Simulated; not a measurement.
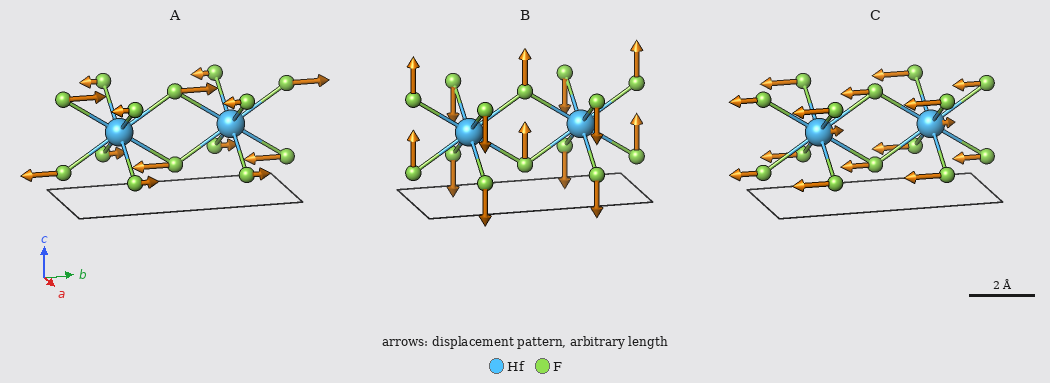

Modes of a free-standing layer of HfF$_{4}$ (a generated structure), space group P4/mmm (No. 123), at the zone centre (one member of each degenerate set). Displacements are drawn as orange arrows; their common scale and sign are arbitrary. Style: ball-and-stick. Shown: the 1 × 2 repeat of the cell, outlined in the plane, without the vacuum, slightly off an axis.

These are results of an electronic-structure code, DFT PBE, scalar-relativistic, plane waves, PAW, not measurements.

Frequencies are those without the non-analytic (LO–TO) term.

Which are infrared-active and which Raman-active?

Answer. A is E_g, Raman-active by symmetry (412 cm⁻¹). B is B₂u, silent by symmetry (neither infrared- nor Raman-active) (238 cm⁻¹). C is E_u, infrared-active by symmetry (153 cm⁻¹). The crystal has a centre of inversion, so no mode is both.

The PBE phonon run behind this took 3.8 min of wall time on one thread of Intel Xeon Platinum 8259CL (Skylake/Cascade Lake), with a peak memory of 1.1 GiB. The host was shared with other jobs. The program was a development build.
